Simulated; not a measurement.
Read the following structure.

```
Ga O
1.0
    12.21400    0.00000    0.00000
     0.00000    3.03710    0.00000
    -1.38599    0.00000    5.57371
Ga O
8 12
Direct
  0.09040 0.00000 0.79387
  0.40960 0.50000 0.20613
  0.15967 0.50000 0.31221
  0.34033 0.00000 0.68779
  0.59040 0.50000 0.79387
  0.90960 0.00000 0.20613
  0.65967 0.00000 0.31221
  0.84033 0.50000 0.68779
  0.16960 0.00000 0.10782
  0.33040 0.50000 0.89218
  0.17214 0.00000 0.55963
  0.32786 0.50000 0.44037
  0.49724 0.00000 0.25391
  0.00276 0.50000 0.74609
  0.66960 0.50000 0.10782
  0.83040 0.00000 0.89218
  0.67214 0.50000 0.55963
  0.82786 0.00000 0.44037
  0.99724 0.50000 0.25391
  0.50276 0.00000 0.74609
```

> Interpret the file: composition, symmetry and coordination.

Its composition is Ga₂O₃. It is base-centred monoclinic, space group C2/m (No. 12). Cell content: 8 Ga, 12 O, that is 4 formula units. Ga takes two kinds of site: 4i with four O in a distorted tetrahedral arrangement at 1.83 to 1.86 Å; 4i with six O in a distorted octahedral arrangement at 1.93 to 2.06 Å. O takes three kinds of site: 4i with three Ga at 1.83 to 1.94 Å; 4i with four Ga in a distorted tetrahedral arrangement at 1.86 to 2.06 Å; 4i with three Ga in a distorted trigonal planar arrangement at 1.84 to 1.93 Å. The bonds build a three-dimensional framework.

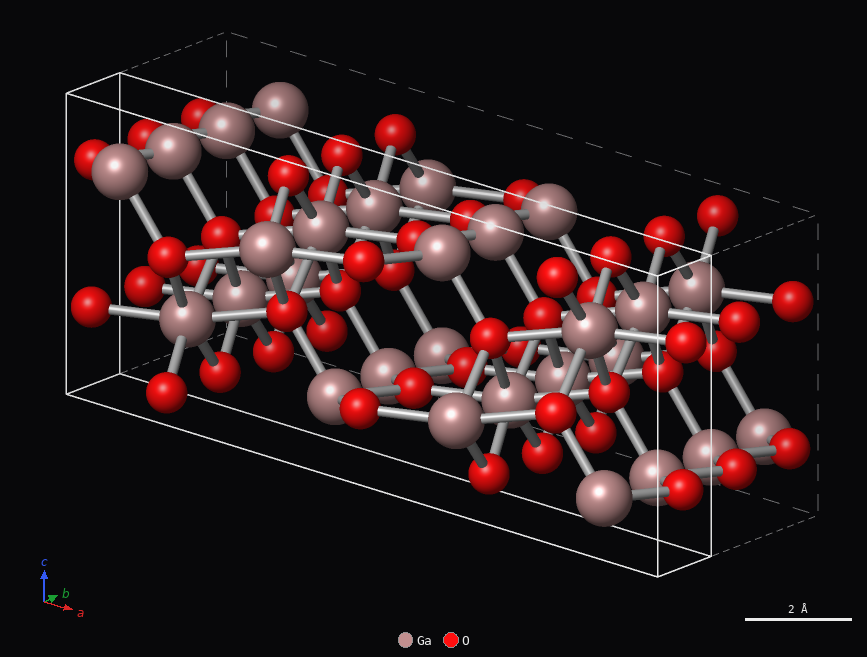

A ball-and-stick rendering, viewed slightly off an axis. The solid frame is a single conventional unit cell within a 1×3×1 block. Colours: gallium pink, oxygen red.

The initial geometry was a structure as deposited in the Crystallography Open Database. The cell was then strained or its atoms displaced on purpose. The atoms were relaxed in a fixed cell with the program, DFT, PBE, plane-wave PAW, scalar-relativistic.

At this level of theory the cell isn't at rest (compressed, at 10 GPa), so its distances can differ from those at equilibrium, the more so the softer the solid.

Time and hardware: the run behind this (10 atoms in its input) took 23 s (wall time) on 4 threads of AMD EPYC 9R14 (Zen 4), with a peak memory of 1.1 GiB. Launch command: `dft run input.yaml --threads 4 --pin off --max-ram 8192MiB --backend cpu --events-out ev --progress --plain --runs-dir out`. The host was shared with other jobs. The program was a development build.
